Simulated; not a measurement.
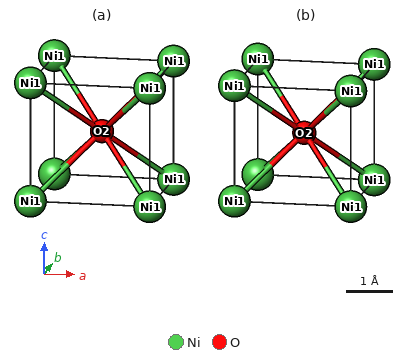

The structure of crystalline NiO (built on the caesium chloride_221 type) (coarse preliminary run) before (left) and after (right) a relaxation, at one scale.

The picture is a ball-and-stick view of the cell of the calculation, seen slightly off an axis.

Case: caesium chloride type (Pm-3m, No. 221).

Theory: DFT r2SCAN, scalar-relativistic, plane waves, PAW. Set-up: plane-wave cutoff 500 eV; k-point mesh 6 × 6 × 6; occupations gaussian; smearing width 0.1 eV; collinear spin; cell and atoms relaxed; force threshold 0.04 eV/Å; at most 70 steps.

**What changed between the two?**

The energy falls by 56.4 meV per cell of the calculation in 3 accepted moves (4 points after the start). All forces vanish by symmetry, so only the cell relaxes. Pressure: −13.08 GPa at the start and −0.08 GPa at the end. The SCF was repeated once at an unchanged geometry on a basis and grid sized afresh for the cell, which shifted the energy by 1.9 meV per cell of the calculation at most. No atom moves by more than 0.005 Å relative to the cell. The drawn cell changes as follows: a = b = c 2.650 → 2.587 Å (−2.4 %); the volume changes by −6.9 %. Near-neighbour distances that change, for instance: Ni1–O2 2.295 → 2.241 Å. The space group stays Pm-3m (No. 221). The run took 7.7 s on 1 thread of Intel(R) Xeon(R) 6975P-C (Granite Rapids), with other jobs on the host, peak memory 0.38 GiB.

Limits of the set-up: the k-point mesh may be coarse for a cell with partly filled bands.
